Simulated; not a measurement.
This input was run:

```
crystal:
  lattice:
    - [2.0873430612, 1.2051280782, 3.4135437776]
    - [-2.0873430612, 1.2051280782, 3.4135437776]
    - [0.0, -2.4102561565, 3.4135437775]
  atoms:
    - { symbol: Eu, position: [0.0, 0.0, 0.0], spin: 7.46 }
    - { symbol: F, position: [0.249889381, 0.249889381, 0.249889381] }
    - { symbol: F, position: [0.750110619, 0.750110619, 0.750110619] }
basis:
  ecutwfc: 420
  ecutrho_ratio: 4
kpoints:
  mp_grid: { grid: [6, 6, 6] }
hamiltonian:
  xc: pbe
  hubbard: { sites: [{ species: Eu, l: f, u_eff: 6.0 }] }
scf:
  occupations: { method: gaussian, width: 0.05 }
  lower_state_search: "off"
output:
  forces: true
  stress: true
  eigenvalues: true
  populations: true
  hubbard: { sites: [{ species: Eu, l: f }] }
magnetization:
  spin_polarized: true
```

Run as:
```bash
dft run input.yaml --threads 2 --pin off --max-ram 2662MiB --backend cpu --events-out ev --progress --plain --runs-dir out
```

How will the Eu f shell be filled?

Counting eigenvalues over 0.6 as filled, Eu has 7 filled f states (f⁷), 7 up and 0 down; the eigenvalues sum to 7.0.

The structure was built from a prototype or by substitution, so it need not be a known phase. The k mesh is coarse for this system. Spin-orbit coupling is left out, which matters for Eu. Open shells can settle in several states, and this one need not be the lowest.

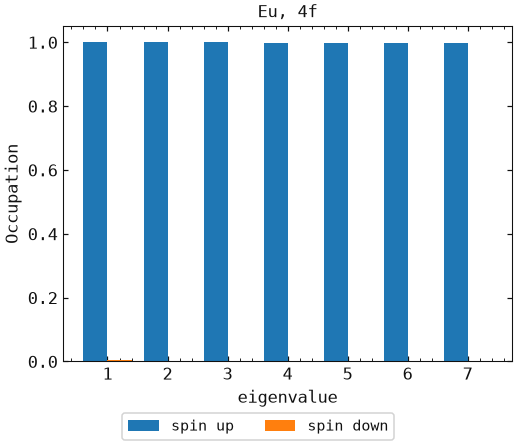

Eigenvalues of the local occupation matrix of the f shell (Löwdin-orthogonalised atomic projectors).

Run time: the PBE+U single point behind this (3 atoms in its input) took 5.6 s (wall time) on 2 threads of Arm Neoverse V1, with a peak memory of 0.4 GiB. The host was shared, and the program was a development build.
